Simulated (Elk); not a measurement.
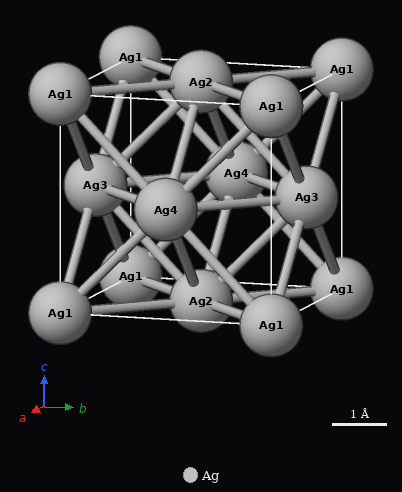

*The structure (ball-and-stick view of the cell of the calculation, seen slightly off an axis; atoms are numbered from 1 in the order of the input).*

## Run report: Ag, density-of-states calculation

The run: density-of-states calculation of Ag (4 atoms in the cell). Method and program: DFT, PBE, all-electron APW+lo, core hole, Dirac cores, scalar-relativistic bands, no spin polarisation (Elk 11.2.3 (patched build)).

The structure was built on a prototype by a generator; it need not be a known phase. It belongs to a series of runs on one base structure; here: hole of 0.5 electron in 3p3/2 of atom 1 (Ag).

### Input file (elk.in)
```
tasks
  0
  10

xctype
  20

rgkmax
  7.0

gmaxvr
  12.0

lmaxapw
  8

lmaxo
  6

lmaxi
  3

nrmtscf
  1.5

nempty
  10

epspot
  1e-06

epsengy
  1e-05

maxscl
  120

lradstp
  4

swidth
  0.003

sppath
  './'

avec
  7.83645671850 0.00000000000 0.00000000000
  0.00000000000 7.83645671850 0.00000000000
  0.00000000000 0.00000000000 7.83645671850

atoms
  2
  'Ag_h1.in'
  1
  0.000000000000 0.000000000000 0.000000000000   0.000 0.000 0.000
  'Ag.in'
  3
  0.500000000000 0.500000000000 0.000000000000   0.000 0.000 0.000
  0.500000000000 0.000000000000 0.500000000000   0.000 0.000 0.000
  0.000000000000 0.500000000000 0.500000000000   0.000 0.000 0.000

ngridk
  6 6 6

wplot
  150 100 1
  -0.45 0.75
```

Machine: 1 thread of Intel Xeon (Granite Rapids), 192 GiB of memory available, shared host.

Command:
```bash
OMP_NUM_THREADS=1 elk
```

### Standard output
```
┌─────────────────────────────────┐
│ Elk code version 11.2.3 started │
└─────────────────────────────────┘

Info(readinput): the functional depends on the density's gradient
 twice the muffin-tin radial points are taken where nrmtscf is not given

┌──────────────────┐
│ Current task : 0 │
└──────────────────┘

┌───────────────────┐
│ Current task : 10 │
└───────────────────┘

Info(writedos):
 Total density of states written to TDOS.OUT

 Partial density of states written to PDOS_Sss_Aaaaa.OUT
 for all species and atoms

 Spin-quantisation axis :    0.000000000       0.000000000       1.000000000

 Eigenvalues of a random matrix symmetrised with the site
 symmetries in the Yₗₘ basis written to ELMIREP.OUT for all
 species and atoms. Degenerate eigenvalues correspond to
 irreducible representations of each site symmetry group

 Interstitial density of states written to IDOS.OUT

 Fermi energy is at zero in plots

 DOS units are states/Hartree/unit cell

┌──────────────────┐
│ Elk code stopped │
└──────────────────┘
```

### INFO.OUT (set-up, first and last loops)
```
┌─────────────────────────┐
│ Elk code version 11.2.3 │
└─────────────────────────┘

All units are atomic (Hartree, Bohr, etc.)

┌─────────────────────────────────────────────────┐
│ Ground-state run starting from atomic densities │
└─────────────────────────────────────────────────┘

Lattice vectors :
   7.836456719       0.000000000       0.000000000
   0.000000000       7.836456719       0.000000000
   0.000000000       0.000000000       7.836456719

Reciprocal lattice vectors :
  0.8017890652       0.000000000       0.000000000
   0.000000000      0.8017890652       0.000000000
   0.000000000       0.000000000      0.8017890652

Unit cell volume      :    481.2372295
Brillouin zone volume :   0.5154426928

Muffin-tin inner radius fraction :   0.1000000000E-01

Nuclei treated as point charges

Species : 1 (Ag_h1)
 parameters loaded from : Ag_h1.in
 name : silver
 nuclear charge    :   -47.00000000
 electronic charge :    47.00000000
 atomic mass :    196631.6998
 muffin-tin radius :    2.630000000
 number of radial points in muffin-tin :    897
 inner part over the whole radius :   0.9871603681E-02
 number on inner part of muffin-tin    :    645
 approximate nuclear radius :   0.8648227117E-04
 number of mesh points to nuclear radius :    334
 atomic positions (lattice), magnetic fields (Cartesian) :
  1 :   0.00000000  0.00000000  0.00000000    0.00000000  0.00000000  0.00000000

Species : 2 (Ag)
 parameters loaded from : Ag.in
 name : silver
 nuclear charge    :   -47.00000000
 electronic charge :    47.00000000
 atomic mass :    196631.6998
 muffin-tin radius :    2.630000000
 number of radial points in muffin-tin :    897
 inner part over the whole radius :   0.9871603681E-02
 number on inner part of muffin-tin    :    645
 approximate nuclear radius :   0.8648227117E-04
 number of mesh points to nuclear radius :    334
 atomic positions (lattice), magnetic fields (Cartesian) :
  1 :   0.50000000  0.50000000  0.00000000    0.00000000  0.00000000  0.00000000
  2 :   0.50000000  0.00000000  0.50000000    0.00000000  0.00000000  0.00000000
  3 :   0.00000000  0.50000000  0.50000000    0.00000000  0.00000000  0.00000000

Total number of atoms per unit cell :    4
Total muffin-tin volume :    304.8006200
 ratio of muffin-tin to unit cell volume :   0.6333687449

Spin treatment :
 spin-unpolarised

Number of Bravais lattice symmetries :   48
Number of crystal symmetries         :   48
Crystal has inversion symmetry
Real symmetric eigensolver will be used

k-point grid :      6     6     6
k-point offset :    0.000000000       0.000000000       0.000000000
k-point set is reduced with full crystal symmetry group
Total number of k-points :       20

Muffin-tin radius times maximum |G+k| :    7.000000000
 using average radius
Maximum |G+k| for APW functions       :    2.661596958
Maximum (1/2)|G+k|²                   :    3.542049184
Maximum |G| for potential and density :    12.00000000
Constant for pseudocharge density :    8
 order of it for each species :   15  15
 order of it for pair densities of each species (exact exchange by exxq0 0: 15) :   10  10
Radial integration step length :    4

G-vector grid sizes :     30    30    30
Number of G-vectors :    13949

Maximum angular momentum used for
 APW functions            :    8
 outer part of muffin-tin :    6
 inner part of muffin-tin :    3

Total nuclear charge    :   -188.0000000
Total core charge       :    111.5000000
Total valence charge    :    76.50000000
Total excess charge     :    0.000000000
Total electronic charge :    188.0000000

Effective Wigner radius, rₛ :   0.8486023949

Number of empty states         :     40
Total number of valence states :     79
Total number of core states    :    112

Third-order local-orbitals added for an l without core states : T
Total number of local-orbitals :     72

Exchange-correlation functional :     20     0     0
 Perdew-Burke-Ernzerhof, Phys. Rev. Lett. 77, 3865 (1996)
 gradient requirement :    1
 generalised gradient approximation (GGA)

Smearing type :    3
 Fermi-Dirac
Smearing width :   0.3000000000E-02
Effective electronic temperature (K) :    947.3250744

Mixing type :    3
 Broyden mixing, J. Phys. A: Math. Gen. 17, L317 (1984)

Kohn-Sham potential initialised from atomic data

┌──────────────────────────────┐
│ Self-consistent loop started │
└──────────────────────────────┘

┌─────────────────┐
│ Loop number : 1 │
└─────────────────┘

Energies :
 Fermi                       :     0.10870678134794
 sum of occupied eigenvalues :     -12759.636988886
 electron kinetic            :      22229.545952228
 core electron kinetic       :      21447.704523755
 Coulomb                     :     -42892.920139015
 Coulomb potential           :     -34221.513865979
 nuclear-nuclear             :     -2584.8315601394
 electron-nuclear            :     -46477.435699350
 Hartree                     :      6169.3471204745
 Madelung                    :     -25782.163206026
 xc potential                :     -767.66907513477
 exchange                    :     -586.13429915567
 correlation                 :     -10.075057942833
 electron entropic           :    -0.89967226073769E-03
 total energy                :     -21259.584443558

Charges :
 core                        :    111.5000000
 valence                     :    76.50000000
 interstitial                :    4.432557322
 muffin-tins (core leakage)
  species : 1 (Ag_h1)
   atom 1                    :    45.87166666     ( -0.1136702949E-05)
  species : 2 (Ag)
   atom 1                    :    45.89859200     ( -0.1157077165E-05)
   atom 2                    :    45.89859200     ( -0.1157077165E-05)
   atom 3                    :    45.89859200     ( -0.1157077165E-05)
 total in muffin-tins        :    183.5674427
 total calculated charge     :    187.9989479
 total charge                :    188.0000000
 error                       :   0.1052142144E-02

┌─────────────────┐
│ Loop number : 2 │
└─────────────────┘

Energies :
 Fermi                       :     0.10950233051236
 sum of occupied eigenvalues :     -12759.720817530
 electron kinetic            :      22229.763952685
 core electron kinetic       :      21447.611407564
 Coulomb                     :     -42893.339191962
 Coulomb potential           :     -34221.199677252
 nuclear-nuclear             :     -2584.8315601394
 electron-nuclear            :     -46478.593864339
 Hartree                     :      6170.0862325157
 Madelung                    :     -25782.739353337
 xc potential                :     -768.28509296371
 exchange                    :     -586.16404897788
 correlation                 :     -10.075186383730
 electron entropic           :    -0.89213328975189E-03
 total energy                :     -21259.815366772

Charges :
 core                        :    111.5000000
 valence                     :    76.50000000
 interstitial                :    4.421930746
 muffin-tins (core leakage)
  species : 1 (Ag_h1)
   atom 1                    :    45.87058417     ( -0.1136704800E-05)
  species : 2 (Ag)
   atom 1                    :    45.90249503     ( -0.1157079140E-05)
   atom 2                    :    45.90249503     ( -0.1157079140E-05)
   atom 3                    :    45.90249503     ( -0.1157079140E-05)
 total in muffin-tins        :    183.5780693
 total calculated charge     :    187.9989468
 total charge                :    188.0000000
 error                       :   0.1053196065E-02

RMS change in Kohn-Sham potential (target) :   0.1258177535     (  0.1000000000E-05)
Absolute change in total energy (target)   :   0.2309232138     (  0.1000000000E-04)

[... loops left out ...]

┌──────────────────┐
│ Loop number : 17 │
└──────────────────┘

Energies :
 Fermi                       :     0.22647016173167
 sum of occupied eigenvalues :     -12744.507464043
 electron kinetic            :      22243.050669897
 core electron kinetic       :      21446.810201305
 Coulomb                     :     -42904.905643309
 Coulomb potential           :     -34208.452218754
 nuclear-nuclear             :     -2584.8315601394
 electron-nuclear            :     -46514.745739835
 Hartree                     :      6194.6716566648
 Madelung                    :     -25800.679533932
 xc potential                :     -779.10591518656
 exchange                    :     -587.14658113546
 correlation                 :     -10.079163323029
 electron entropic           :    -0.72638027571163E-03
 total energy                :     -21259.081444251

Charges :
 core                        :    111.5000000
 valence                     :    76.50000000
 interstitial                :    4.019081534
 muffin-tins (core leakage)
  species : 1 (Ag_h1)
   atom 1                    :    45.89059424     ( -0.1136720503E-05)
  species : 2 (Ag)
   atom 1                    :    46.03010808     ( -0.1157110741E-05)
   atom 2                    :    46.03010808     ( -0.1157110741E-05)
   atom 3                    :    46.03010808     ( -0.1157110741E-05)
 total in muffin-tins        :    183.9809185
 total calculated charge     :    187.9988455
 total charge                :    188.0000000
 error                       :   0.1154518875E-02

RMS change in Kohn-Sham potential (target) :   0.1615683614E-07 (  0.1000000000E-05)
Absolute change in total energy (target)   :   0.4414152500E-05 (  0.1000000000E-04)

Convergence targets achieved

┌──────────────────┐
│ Loop number : 18 │
└──────────────────┘

Energies :
 Fermi                       :     0.22647013042973
 sum of occupied eigenvalues :     -12744.507469046
 electron kinetic            :      22243.050665050
 core electron kinetic       :      21446.810198045
 Coulomb                     :     -42904.905642807
 Coulomb potential           :     -34208.452218699
 nuclear-nuclear             :     -2584.8315601394
 electron-nuclear            :     -46514.745739252
 Hartree                     :      6194.6716565844
 Madelung                    :     -25800.679533457
 xc potential                :     -779.10591539602
 exchange                    :     -587.14658112494
 correlation                 :     -10.079163320262
 electron entropic           :    -0.72638026068032E-03
 total energy                :     -21259.081448583

Charges :
 core                        :    111.5000000
 valence                     :    76.50000000
 interstitial                :    4.019081494
 muffin-tins (core leakage)
  species : 1 (Ag_h1)
   atom 1                    :    45.89059426     ( -0.1136720243E-05)
  species : 2 (Ag)
   atom 1                    :    46.03010808     ( -0.1157111537E-05)
   atom 2                    :    46.03010808     ( -0.1157111537E-05)
   atom 3                    :    46.03010808     ( -0.1157111537E-05)
 total in muffin-tins        :    183.9809185
 total calculated charge     :    187.9988455
 total charge                :    188.0000000
 error                       :   0.1154519161E-02

┌──────────────────────────────┐
│ Self-consistent loop stopped │
└──────────────────────────────┘

Wrote STATE.OUT
```

### File EVALCORE.OUT
```
Species :    1 (Ag_h1), atom :    1
 n =  1, l =  0, k =  1 :   -930.7689540
 n =  2, l =  0, k =  1 :   -137.2275371
 n =  2, l =  1, k =  1 :   -127.5630650
 n =  2, l =  1, k =  2 :   -121.1141312
 n =  3, l =  0, k =  1 :   -25.21281960
 n =  3, l =  1, k =  1 :   -21.36870988
 n =  3, l =  1, k =  2 :   -20.22162996
 n =  3, l =  2, k =  2 :   -13.42478506
 n =  3, l =  2, k =  3 :   -13.19296135

Species :    2 (Ag), atom :    1
 n =  1, l =  0, k =  1 :   -930.0242916
 n =  2, l =  0, k =  1 :   -136.6255285
 n =  2, l =  1, k =  1 :   -126.9397317
 n =  2, l =  1, k =  2 :   -120.4961867
 n =  3, l =  0, k =  1 :   -24.78256998
 n =  3, l =  1, k =  1 :   -20.93020077
 n =  3, l =  1, k =  2 :   -19.79290740
 n =  3, l =  2, k =  2 :   -12.97544398
 n =  3, l =  2, k =  3 :   -12.74639542

Species :    2 (Ag), atom :    2
 n =  1, l =  0, k =  1 :   -930.0242916
 n =  2, l =  0, k =  1 :   -136.6255285
 n =  2, l =  1, k =  1 :   -126.9397317
 n =  2, l =  1, k =  2 :   -120.4961867
 n =  3, l =  0, k =  1 :   -24.78256998
 n =  3, l =  1, k =  1 :   -20.93020077
 n =  3, l =  1, k =  2 :   -19.79290740
 n =  3, l =  2, k =  2 :   -12.97544398
 n =  3, l =  2, k =  3 :   -12.74639542

Species :    2 (Ag), atom :    3
 n =  1, l =  0, k =  1 :   -930.0242916
 n =  2, l =  0, k =  1 :   -136.6255285
 n =  2, l =  1, k =  1 :   -126.9397317
 n =  2, l =  1, k =  2 :   -120.4961867
 n =  3, l =  0, k =  1 :   -24.78256998
 n =  3, l =  1, k =  1 :   -20.93020077
 n =  3, l =  1, k =  2 :   -19.79290740
 n =  3, l =  2, k =  2 :   -12.97544398
 n =  3, l =  2, k =  3 :   -12.74639542
```

### File LINENGY.OUT
```
Species : 1 (Ag_h1), atom : 1
 APW functions :
  l = 0, energy derivative = 0 :   0.1500000000
  l = 1, energy derivative = 0 :   0.1500000000
  l = 2, energy derivative = 0 :   0.1500000000
  l = 3, energy derivative = 0 :   0.1500000000
  l = 4, energy derivative = 0 :   0.1500000000
  l = 5, energy derivative = 0 :   0.1500000000
  l = 6, energy derivative = 0 :   0.1500000000
  l = 7, energy derivative = 0 :   0.1500000000
  l = 8, energy derivative = 0 :   0.1500000000
 local-orbital functions :
  l.o. = 1, l = 0, energy derivative = 0 :   0.1500000000
  l.o. = 1, l = 0, energy derivative = 1 :   0.1500000000
  l.o. = 2, l = 1, energy derivative = 0 :   0.1500000000
  l.o. = 2, l = 1, energy derivative = 1 :   0.1500000000
  l.o. = 3, l = 2, energy derivative = 0 :   0.1500000000
  l.o. = 3, l = 2, energy derivative = 1 :   0.1500000000
  l.o. = 4, l = 0, energy derivative = 0 :   0.1500000000
  l.o. = 4, l = 0, energy derivative = 0 :   -3.286871052
  l.o. = 5, l = 1, energy derivative = 0 :   0.1500000000
  l.o. = 5, l = 1, energy derivative = 0 :   -1.928387199
  l.o. = 6, l = 2, energy derivative = 0 :   0.1500000000
  l.o. = 6, l = 2, energy derivative = 0 :   0.7965528325E-02

Species : 2 (Ag), atom : 1
 APW functions :
  l = 0, energy derivative = 0 :   0.1500000000
  l = 1, energy derivative = 0 :   0.1500000000
  l = 2, energy derivative = 0 :   0.1500000000
  l = 3, energy derivative = 0 :   0.1500000000
  l = 4, energy derivative = 0 :   0.1500000000
  l = 5, energy derivative = 0 :   0.1500000000
  l = 6, energy derivative = 0 :   0.1500000000
  l = 7, energy derivative = 0 :   0.1500000000
  l = 8, energy derivative = 0 :   0.1500000000
 local-orbital functions :
  l.o. = 1, l = 0, energy derivative = 0 :   0.1500000000
  l.o. = 1, l = 0, energy derivative = 1 :   0.1500000000
  l.o. = 2, l = 1, energy derivative = 0 :   0.1500000000
  l.o. = 2, l = 1, energy derivative = 1 :   0.1500000000
  l.o. = 3, l = 2, energy derivative = 0 :   0.1500000000
  l.o. = 3, l = 2, energy derivative = 1 :   0.1500000000
  l.o. = 4, l = 0, energy derivative = 0 :   0.1500000000
  l.o. = 4, l = 0, energy derivative = 0 :   -3.159922528
  l.o. = 5, l = 1, energy derivative = 0 :   0.1500000000
  l.o. = 5, l = 1, energy derivative = 0 :   -1.817260978
  l.o. = 6, l = 2, energy derivative = 0 :   0.1500000000
  l.o. = 6, l = 2, energy derivative = 0 :   0.8492134912E-01

Species : 2 (Ag), atom : 2
 APW functions :
  l = 0, energy derivative = 0 :   0.1500000000
  l = 1, energy derivative = 0 :   0.1500000000
  l = 2, energy derivative = 0 :   0.1500000000
  l = 3, energy derivative = 0 :   0.1500000000
  l = 4, energy derivative = 0 :   0.1500000000
  l = 5, energy derivative = 0 :   0.1500000000
  l = 6, energy derivative = 0 :   0.1500000000
  l = 7, energy derivative = 0 :   0.1500000000
  l = 8, energy derivative = 0 :   0.1500000000
 local-orbital functions :
  l.o. = 1, l = 0, energy derivative = 0 :   0.1500000000
  l.o. = 1, l = 0, energy derivative = 1 :   0.1500000000
  l.o. = 2, l = 1, energy derivative = 0 :   0.1500000000
  l.o. = 2, l = 1, energy derivative = 1 :   0.1500000000
  l.o. = 3, l = 2, energy derivative = 0 :   0.1500000000
  l.o. = 3, l = 2, energy derivative = 1 :   0.1500000000
  l.o. = 4, l = 0, energy derivative = 0 :   0.1500000000
  l.o. = 4, l = 0, energy derivative = 0 :   -3.159922528
  l.o. = 5, l = 1, energy derivative = 0 :   0.1500000000
  l.o. = 5, l = 1, energy derivative = 0 :   -1.817260978
  l.o. = 6, l = 2, energy derivative = 0 :   0.1500000000
  l.o. = 6, l = 2, energy derivative = 0 :   0.8492134912E-01

Species : 2 (Ag), atom : 3
 APW functions :
  l = 0, energy derivative = 0 :   0.1500000000
  l = 1, energy derivative = 0 :   0.1500000000
  l = 2, energy derivative = 0 :   0.1500000000
  l = 3, energy derivative = 0 :   0.1500000000
  l = 4, energy derivative = 0 :   0.1500000000
  l = 5, energy derivative = 0 :   0.1500000000
  l = 6, energy derivative = 0 :   0.1500000000
  l = 7, energy derivative = 0 :   0.1500000000
  l = 8, energy derivative = 0 :   0.1500000000
 local-orbital functions :
  l.o. = 1, l = 0, energy derivative = 0 :   0.1500000000
  l.o. = 1, l = 0, energy derivative = 1 :   0.1500000000
  l.o. = 2, l = 1, energy derivative = 0 :   0.1500000000
  l.o. = 2, l = 1, energy derivative = 1 :   0.1500000000
  l.o. = 3, l = 2, energy derivative = 0 :   0.1500000000
  l.o. = 3, l = 2, energy derivative = 1 :   0.1500000000
  l.o. = 4, l = 0, energy derivative = 0 :   0.1500000000
  l.o. = 4, l = 0, energy derivative = 0 :   -3.159922528
  l.o. = 5, l = 1, energy derivative = 0 :   0.1500000000
  l.o. = 5, l = 1, energy derivative = 0 :   -1.817260978
  l.o. = 6, l = 2, energy derivative = 0 :   0.1500000000
  l.o. = 6, l = 2, energy derivative = 0 :   0.8492134912E-01
```

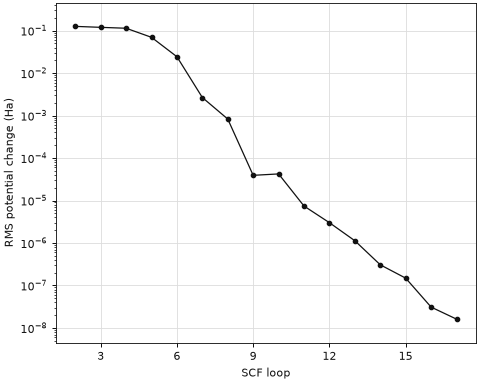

*Convergence of the self-consistent field: RMS potential change against the SCF loop.*

The residual falls almost steadily, with no more than small rises.

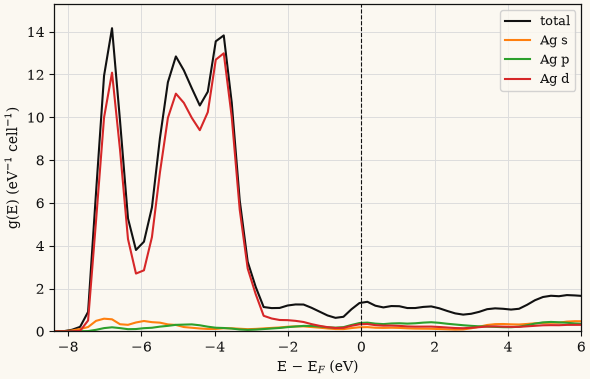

*Density of states (resolved by atom and angular momentum inside the muffin-tin spheres), with energies from the Fermi level.*

### Summary

| quantity | value |
| --- | --- |
| outcome | converged |
| space group (tolerance 0.01 Å) | Fm-3m (225) |
| total energy | −21259.081449 hartree |
| Fermi energy | 0.226470 hartree |
| wall time | 40 s |
| peak memory | 0.07 GiB |
